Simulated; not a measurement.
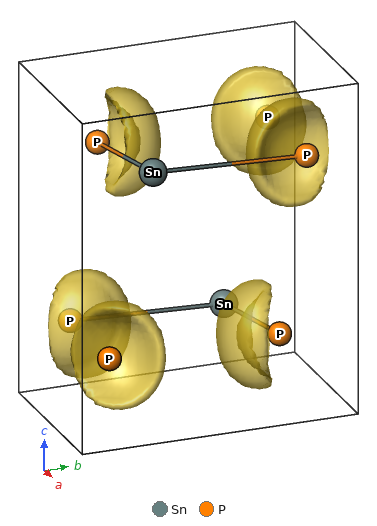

Figure 1: SnP3. Isosurface of the electron localisation function at 0.85 (yellow), seen slightly off an axis. Core shells and regions of very low density are left out. Sticks mark near contacts.

Space group P6₃/mmc; started from the Ni3Sn (D0_19)_194 prototype, which need not be the ambient phase.

Theory: DFT r2SCAN, scalar-relativistic, plane waves, PAW.

In a PAW calculation such maps are meaningful between the atoms, not at the nuclei.

Q: What do the ELF domains correspond to?

A: At this value the surface marks out six lobes on P, pointing away from the bonds (lone pairs), counted in one cell of 8 atoms. Regions shared between cells count once. Along the contacts the grid gives the following. P–P (2.26 Å): the ELF peaks at about 0.75 between the atoms. Sn–P (2.97 Å): the ELF peaks at about 0.80 in the valence shell of P, 0.8 Å from its nucleus, and drops to about 0.25 between the two atoms.

Cost: the r2SCAN cell relaxation behind this (8 atoms in its input) needed 4.7 min of wall time on one thread of Intel Xeon Platinum 8488C (Sapphire Rapids), with a peak memory of 0.9 GiB. The host was shared, so the time is rough. The program was a development build.
